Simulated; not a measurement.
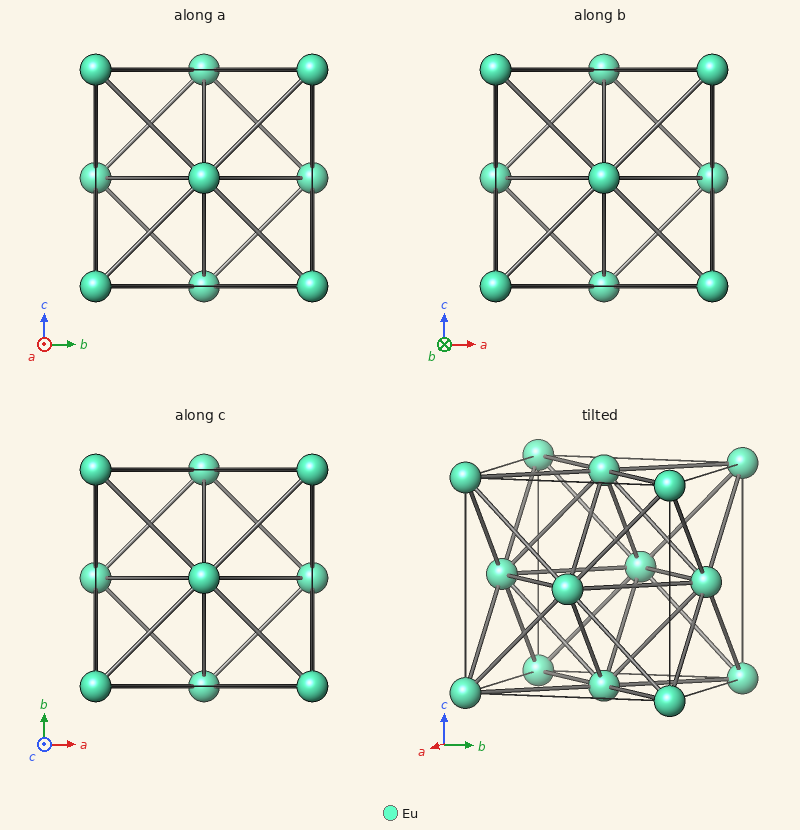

A ball-and-stick picture of a crystal structure, seen along the a axis, along the b axis, along the c axis and slightly off an axis. The parallelepiped is the conventional unit cell.

Lattice parameters: a = 5.523 Å, b = 5.523 Å, c = 5.523 Å, α = 90.00°, β = 90.00°, γ = 90.00°.

Q: Transcribe the picture into a table of Wyckoff sites.

A: Space group Fm-3m (No. 225).
| atom | site | x | y | z |
| --- | --- | --- | --- | --- |
| Eu | 4a | 0.0000 | 0.0000 | 0.0000 |

The model was built from a structure type filled with this element by a generator (whether the element takes this form wasn't checked). The cell was then set to another volume. A calculation with the program used it as input.

Run time: the PBE single point with spin-orbit coupling behind this needed 49 s on 4 threads (processor not recorded). The program was a development build.
